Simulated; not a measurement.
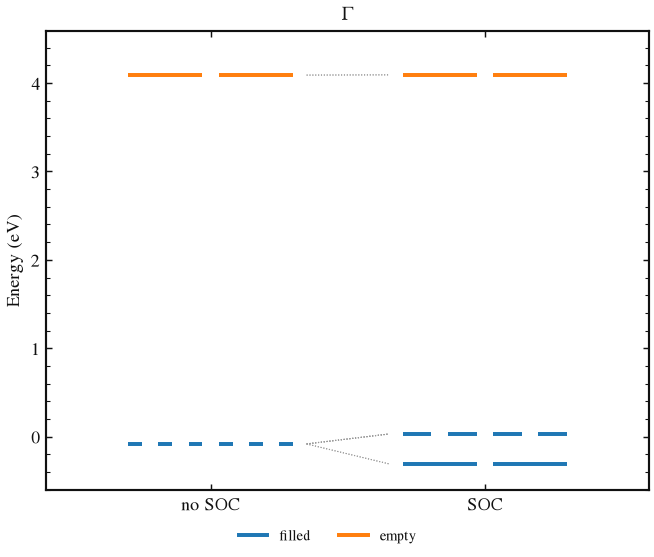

Levels at Γ, each bar one state with spin counted. Zero is the valence top without spin-orbit coupling, and the two sets are aligned on the mean of the six top valence states at Γ.

System: zincblende CaSe, space group F-43m, 2 atoms in the primitive cell, relaxed with r2SCAN; cubic a = 6.559 Å. Run without spin-orbit coupling: HSE06, built-in PAW set, 4×4×4 k mesh, 420 eV cutoff, fixed occupations. Run with it: HSE06, built-in PAW set, 4×4×4 k mesh, 420 eV cutoff, fixed occupations. Neither carries moments.

How does spin-orbit coupling split the valence top at Γ?

Answer. The threefold valence top at Γ (six states with spin) splits into a fourfold level on top and a twofold one 0.34 eV below it, the split-off level.

What happens to the direct gaps?

Answer. The vertical gap goes from 4.17 to 4.06 eV at Γ. A third of the splitting is 0.11 eV, which accounts for the change at Γ: the fourfold level rises by about that much.

And the smallest gap over all k points computed?

Answer. It narrows from 4.09 eV (valence top at (0, 0.25, −0.25) in reduced coordinates, conduction bottom at Γ) to 3.99 eV (valence top at L, conduction bottom at Γ).

The k mesh is thin for exact exchange. The PAW data sets were made with another functional. The usual form of CaSe is rocksalt.

Timing: of two timed runs behind this (inputs of 2 atoms), the shorter needed 20 s of wall time and the longer 1.8 min, on 2 threads of Arm Neoverse V2 (where recorded). Among them: HSE06 single point, 20 s. Launch command of the longer: `dft run input.yaml --threads 2 --pin off --max-ram 2211MiB --backend cpu --events-out ev --progress --plain --runs-dir out`. Some hosts were shared, so the times are rough. The program was a development build.
